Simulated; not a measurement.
System: Re₃B.

Calculation: a formula put on the sites of a structure type, uncorrected energy per atom over the elements' standard states (H N O F Cl as gases), plane-wave PAW DFT, cell and atoms relaxed at 0 K and 0 GPa, spin start parallel or as listed, metals to 4 meV/atom. Level: PBE, no spin polarisation.

wave cutoff 420 eV.

The names give the starting types; a cell can relax into another structure.

What does the calculation give for the formation energy of each starting structure type? The cases: Cu3Au (L1_2); ReO3 type; TiAl3 (D0_22).

The lowest is TiAl3 (D0_22), at 0.611 eV/atom; the next, Cu3Au (L1_2), is 0.177 eV/atom higher.

| starting structure type | formation energy (eV/atom) | volume per atom (Å³) | final space group number |
| --- | --- | --- | --- |
| Cu3Au (L1_2) | 0.788 | 13.29 | 221 |
| ReO3 type | 1.244 | 16.76 | 221 |
| TiAl3 (D0_22) | 0.611 | 13.26 | 139 |

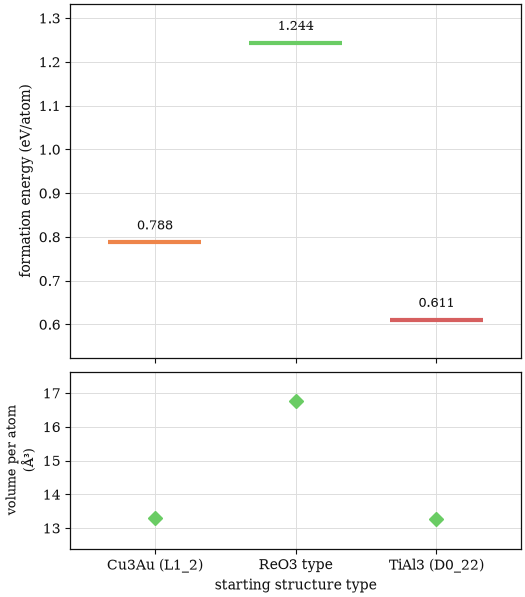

Time and hardware: 3 timed runs behind this (PBE cell relaxation; inputs of 4 atoms) took 14 s to 1.7 min of wall time each, on one thread of Intel Xeon 6975P-C (Granite Rapids). The hosts were shared with other jobs. The program was a development build.
